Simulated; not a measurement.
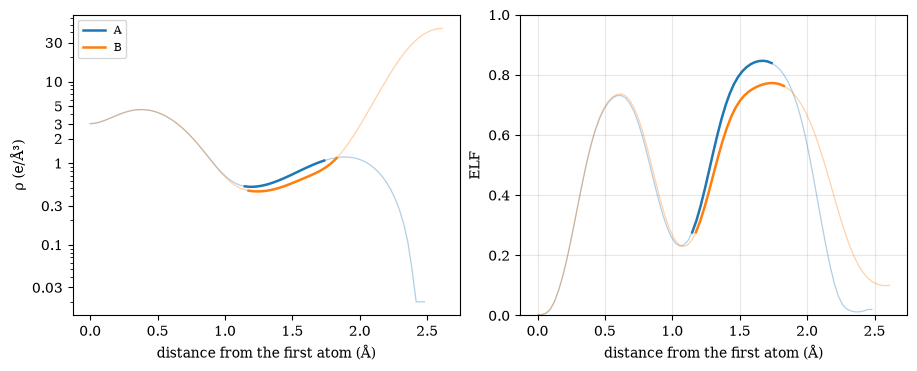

*TaSeS. Valence charge density (pseudo) and ELF along straight lines between neighbouring atoms. Thin, pale parts lie inside the atomic spheres.*

A structure generated by program, which may or may not match a known phase; computed without spin polarisation.

All numbers below come from DFT PBE, scalar-relativistic, plane waves, PAW.

Core electrons are frozen (PAW), and the valence fields are smoothed inside the atomic spheres.

**Which curve belongs to which contact (Ta–S and Ta–Se)? The first atom named is at distance zero.**

Curve A: Ta–S (2.48 Å): the density is about 0.52 e/Å³ at the midpoint; the ELF peaks at about 0.85 in the valence shell of S, 0.8 Å from its nucleus, and is about 0.40 at the midpoint. Curve B: Ta–Se (2.61 Å): ρ is about 0.46 e/Å³ halfway; the ELF is about 0.45 at the midpoint.

The PBE cell relaxation behind this (3 atoms in its input) took 98 s of wall time on one thread of Intel Xeon Platinum 8259CL (Skylake/Cascade Lake), with a peak memory of 0.66 GiB. The host was shared, so the time is rough. The program was a development build.
